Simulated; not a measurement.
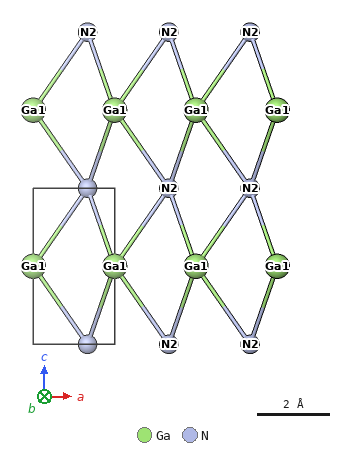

This is the input geometry for a relaxation of solid GaN (a generated structure, set up in P-6m2) (coarse preliminary run). A ball-and-stick model of the cell of the calculation, repeated 3 × 1 × 2 with one cell outlined, seen along the b axis.

Computed with an electronic-structure code, DFT PBE, scalar-relativistic, plane waves, PAW.

Input file:
```yaml
crystal:
  lattice:
    - [2.63179869, 0.0, 0.0]
    - [-1.31589934, 2.27920452, 0.0]
    - [0.0, 0.0, 4.37590892]
  atoms:
    - { symbol: Ga, position: [0.0, 0.0, 0.5] }
    - { symbol: "N", position: [0.66666667, 0.33333333, 0.0] }
basis:
  ecutwfc: 420
kpoints:
  mp_grid: { grid: [6, 6, 4] }
hamiltonian:
  xc: pbe
scf:
  occupations: { method: gaussian, width: 0.1 }
  lower_state_search: "off"
output:
  forces: true
  stress: true
  eigenvalues: true
relax:
  adjacent_minimum: "off"
  f_tol: 0.04
  max_steps: 70
  cell: { stress_tol: 0.4 }
```

Run as
```bash
dft run input.yaml --threads 1 --pin off --max-ram 2048MiB --backend cpu --events-out ev --progress --plain --runs-dir out
```

> Where does the relaxation end?

After 12 accepted moves (15 points after the start) the energy has fallen by 1538 meV per atom. All forces vanish by symmetry, so only the cell relaxes. The pressure goes from −8.47 to 0.06 GPa. The line search rejected the trial step at point 9 of the run, counted from 0. At 2 points the geometry stayed and the basis and grid were re-selected for the new cell (energy shift of 16.7 meV per atom at most each time). No atom moves by more than 0.005 Å relative to the cell. The drawn cell changes as follows: a = b 2.632 → 3.003 Å (+14.1 %), c 4.376 → 2.675 Å (−38.9 %); the volume changes by −20.4 %. Some distances before and after: Ga1–N2 2.664 → 2.189 Å. The space group stays P-6m2 (No. 187). Cost: 26 s on 1 thread of Intel(R) Xeon(R) Platinum 8488C (Sapphire Rapids), on a shared host, peak memory 0.35 GiB.

Step by step:

| step | E − E(0), meV/atom | pressure, GPa | volume, Å³/atom | note |
| --- | --- | --- | --- | --- |
| 0 | 0.00 | -8.47 | 13.124 |  |
| 1 | -80.96 | -4.60 | 12.503 |  |
| 2 | -161.08 | -2.20 | 12.039 |  |
| 3 | -343.15 | -2.71 | 11.751 |  |
| 4 | -585.50 | -3.71 | 11.447 |  |
| 5 | -870.81 | -3.19 | 11.084 |  |
| 6 | -1171.77 | -2.69 | 10.644 |  |
| 7 | -1408.86 | 2.23 | 10.166 |  |
| 8 | -1518.92 | -0.94 | 10.345 |  |
| 9 | -1518.99 | 2.91 | 10.161 | rejected |
| 10 | -1520.21 | -0.32 | 10.323 |  |
| 11 | -1520.29 | 0.03 | 10.304 |  |
| 12 | -1537.02 | 1.95 | 10.304 | same geometry, new basis |
| 13 | -1537.99 | 0.19 | 10.431 |  |
| 14 | -1537.96 | 0.00 | 10.442 |  |
| 15 | -1538.34 | 0.06 | 10.442 | same geometry, new basis |

The structure at the end:

```xyz
2
Lattice="3.0027 0.0000 0.0000 -1.5014 2.6004 0.0000 0.0000 0.0000 2.6746" Properties=species:S:1:pos:R:3 pbc="T T T"
Ga    1.5014    2.6004    1.3373
N     1.5014    0.8668    0.0000
```

The end point in the same view:

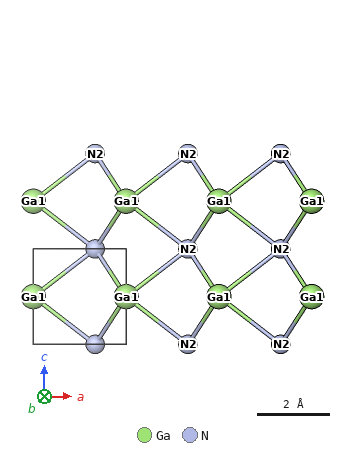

Limits of the set-up: the k-point mesh may be coarse for a cell with partly filled bands.
